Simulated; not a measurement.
In$_{3}$Ga$_{5}$N$_{8}$

Input file:

```
crystal:
  lattice:
    - [-0.0051954492, -0.002999594, -5.3632241054]
    - [3.3471450019, 5.7515020957, 0.0063985462]
    - [3.3073744239, -5.7285405418, 0.0]
  atoms:
    - { symbol: In, position: [0.0012424251, 0.160169725, 0.3248532857] }
    - { symbol: In, position: [0.0012424251, 0.160169725, 0.8353164393] }
    - { symbol: Ga, position: [0.0047463432, 0.6654079517, 0.3327039758] }
    - { symbol: Ga, position: [0.0019078238, 0.6712474917, 0.8356237458] }
    - { symbol: In, position: [0.5014768896, 0.3425924847, 0.6712962424] }
    - { symbol: Ga, position: [0.4999866286, 0.3387029891, 0.1693514945] }
    - { symbol: Ga, position: [0.5021334005, 0.8290335085, 0.6650577597] }
    - { symbol: Ga, position: [0.5021334005, 0.8290335085, 0.1639757488] }
    - { symbol: "N", position: [0.6011839474, 0.1551440694, 0.3123587104] }
    - { symbol: "N", position: [0.6011839474, 0.1551440694, 0.8427853591] }
    - { symbol: "N", position: [0.6318286096, 0.6678670353, 0.3339335176] }
    - { symbol: "N", position: [0.6365574175, 0.6914316029, 0.8457158014] }
    - { symbol: "N", position: [0.1041674787, 0.3546644189, 0.6773322094] }
    - { symbol: "N", position: [0.1400999182, 0.3574533144, 0.1787266572] }
    - { symbol: "N", position: [0.1350546724, 0.8109690528, 0.6547415617] }
    - { symbol: "N", position: [0.1350546724, 0.8109690528, 0.1562274911] }
basis:
  ecutwfc: 420
kpoints:
  mp_grid: { grid: [6, 6, 6] }
  band_path: { path: [[0.0, 0.0, 0.0], [0.05, 0.0, 0.0]], npoints: 1 }
hamiltonian:
  xc: pbesol
scf:
  occupations: { method: gaussian, width: 0.02 }
  n_extra_bands: 11
output:
  forces: true
  stress: true
  eigenvalues: true
  write_density: true
  write_potential: true
  elf: true
  volumetric_format: npy
```

Run with:

```sh
dft run input.yaml --threads 4 --pin off --max-ram 10240MiB --backend cpu --events-out ev --progress --plain --runs-dir out
```

Below, planes, directions and counts refer to the conventional cell (a = 11.55 Å, b = 6.61 Å, c = 5.36 Å, α = 90.00°, β = 90.13°, γ = 90.00°).

Space group Cm; a generated structure, not necessarily the stable one.

Level of theory: DFT PBEsol, scalar-relativistic, plane waves, PAW.

The density is the valence pseudo-density of a PAW calculation; it isn't the true density close to the nuclei.

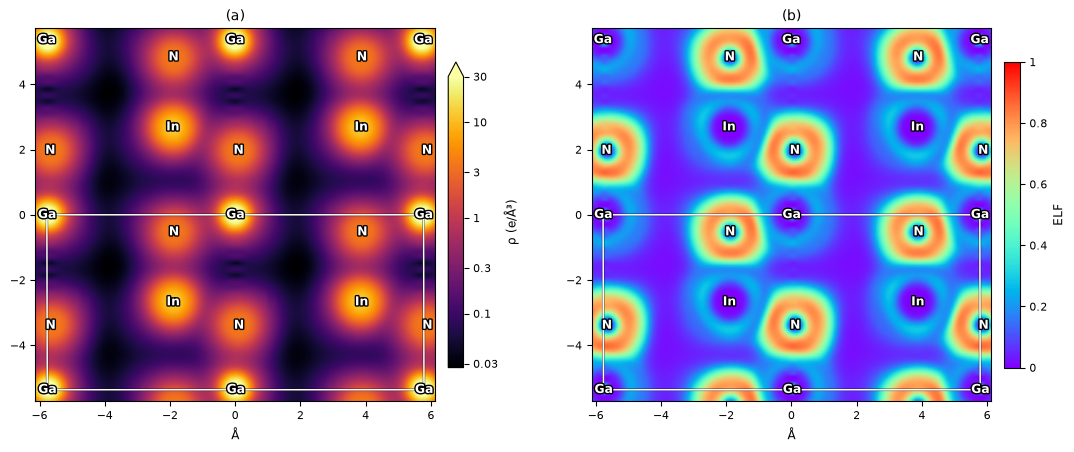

Figure 1. (a) valence charge density (pseudo); (b) ELF on the (010) plane of the conventional cell.

What do the fields say about this system?

Answer.
- Atoms in the plane: In, Ga and N.
- Ga–N (1.97 Å): the density is about 0.73 e/Å³ at the midpoint; the ELF peaks at about 0.85 in the valence shell of N, 0.7 Å from its nucleus, and is about 0.50 at the midpoint.
- In–N (2.15 Å): ρ is about 0.6 e/Å³ halfway; the ELF peaks at about 0.85 in the valence shell of N, 0.6 Å from its nucleus, and is about 0.25 at the midpoint (no localised pair shows between them).
- Between the atoms the lowest density in this plane is 0.03 e/Å³.

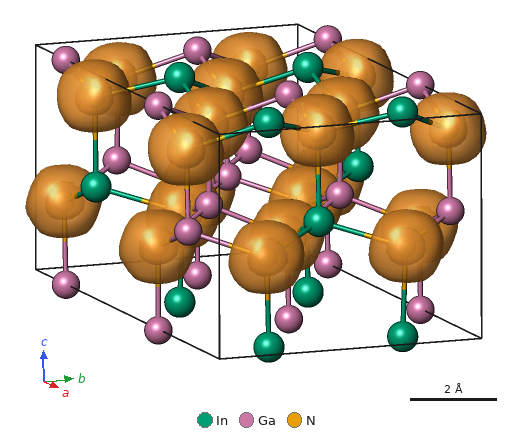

Figure 2. Isosurface of the ELF at 0.7 (orange), seen slightly off an axis. Only the valence region is drawn (cores and ρ < 0.01 e/Å³ removed). Sticks mark near contacts.

Identify the bonds, lone pairs and shells in this picture.

Answer. The ELF exceeds this value in 16 regions wrapped around N (the valence shell of each), counted in one cell of 32 atoms. Any copies at cell faces, edges or corners count once. Along the contacts the grid gives the following. Ga–N (1.91 Å): the ELF peaks at about 0.85 in the valence shell of N, 0.6 Å from its nucleus, and is about 0.50 at the midpoint. In–N (2.10 Å): the ELF peaks at about 0.85 in the valence shell of N, 0.7 Å from its nucleus, and is about 0.25 at the midpoint (no shared electron pair shows on this line).

Does the calculation make it a metal, or give it a gap?

Answer. It is gapped, with a Kohn–Sham gap of 0.72 eV on the k-point mesh (the band edges may lie off the mesh, which would make the gap smaller).

Timing: a run of the calculation behind this (16 atoms in its input) took 62 s on 4 threads of Arm Neoverse V1, with a peak memory of 1.1 GiB. The host was shared with other jobs. The program was a development build.
